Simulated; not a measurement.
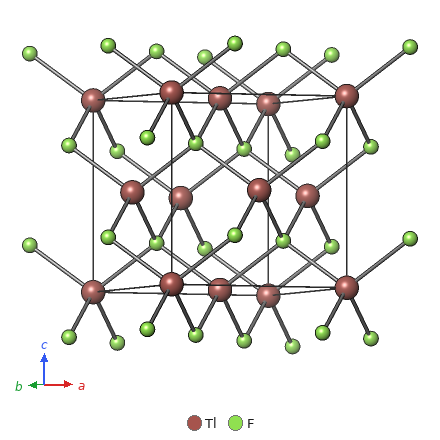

The compound is TlF (space group F-43m, No. 216), taken as coordinates from a relaxation with the program, DFT, PBE, PAW with the program's default frozen-core files, scalar-relativistic; the starting structure was generated, so it need not be a known form of this composition.

Bonds are taken as F–Tl below 3 Å; no other contact counts. Simplification: prune 0- and 1-connected atoms, fold 2-connected ones into links.

> What kind of net remains, and which atoms are its nodes?

A uninodal 4-connected, three-periodic net: Tl and F are 4-connected nodes.

> Does the net have a name?

It is the dia net, known from diamond, zinc blende and cristobalite.

> Is the net interpenetrated?

It is a single net, without interpenetration.

> How many nodes does the smallest cycle have?

Six.

> Give the point symbol of each node (shortest cycle at each angle).

Tl and F: 6^6.

The simplified net, drawn on the atoms' positions. Nodes are coloured by element. Short stubs are edges that leave the cut-out.

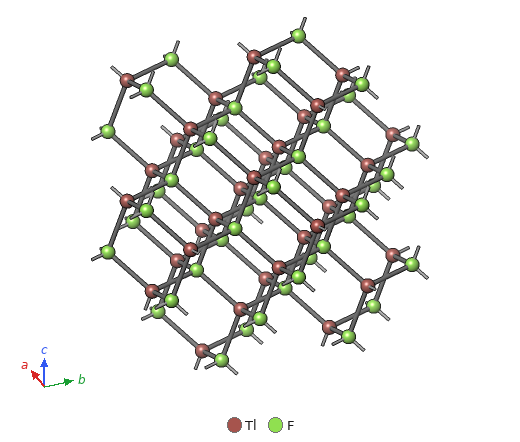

Time and hardware: the run behind this (2 atoms in its input) needed 55 s (wall time) on one thread (processor not recorded). The program was a development build.
